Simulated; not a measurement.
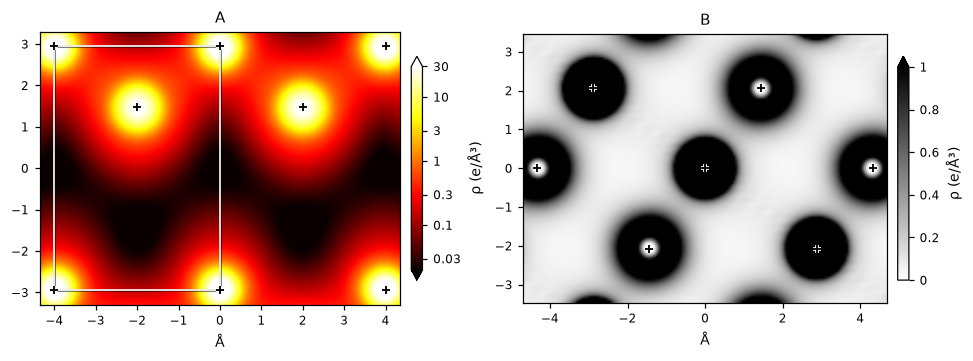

The valence electron density of 2 systems, each on a plane through atoms (crosses mark nuclei in the plane).

Theory: DFT, HSE06, plane waves, PAW.

System 1: CuCl, the (110) plane of the conventional cell. Space group R-3m; started from the rocksalt prototype, which need not be the ambient phase; changed on purpose from its base cell (shear 111 strain -1.6%); computed pressure about 4 GPa in this cell; computed without spin polarisation.

```cif
data_structure
_symmetry_space_group_name_H-M 'P 1'
_symmetry_Int_Tables_number 1
_cell_length_a 3.5932
_cell_length_b 3.5932
_cell_length_c 8.6642
_cell_angle_alpha 90.000
_cell_angle_beta 90.000
_cell_angle_gamma 120.000
_cell_volume 96.88
loop_
_atom_site_label
_atom_site_type_symbol
_atom_site_fract_x
_atom_site_fract_y
_atom_site_fract_z
_atom_site_occupancy
Cu1 Cu 0.00000 0.00000 0.00000 1
Cu2 Cu 0.66667 0.33333 0.33333 1
Cu3 Cu 0.33333 0.66667 0.66667 1
Cl1 Cl 0.33333 0.66667 0.16667 1
Cl2 Cl 0.00000 0.00000 0.50000 1
Cl3 Cl 0.66667 0.33333 0.83333 1
```

System 2: GaAs, the (100) plane of the conventional cell. Space group I-4m2; started from the zincblende prototype, which need not be the ambient phase; changed on purpose from its base cell (uniaxial z strain +4.0%); computed pressure about −2 GPa in this cell.

> Which map belongs to which system?

Panel A is system 2, GaAs: the plane holds Ga and As. Ga–As (2.49 Å): the density is about 0.48 e/Å³ at the midpoint. Panel B is system 1, CuCl: the plane holds Cu and Cl. Cu–Cl (2.53 Å): ρ at the midpoint is about 0.3 e/Å³.

Timing: of two timed runs behind this (HSE06 single point; inputs of 2 atoms), the shorter took 42 s of wall time and the longer 76 s, on 4 threads of Arm Neoverse N1. Launch command: `dft run input.yaml --threads 4 --pin off --max-ram 3686MiB --backend cpu --events-out ev --progress --plain --runs-dir out`. The hosts were shared, so the times are rough. The program was a development build.
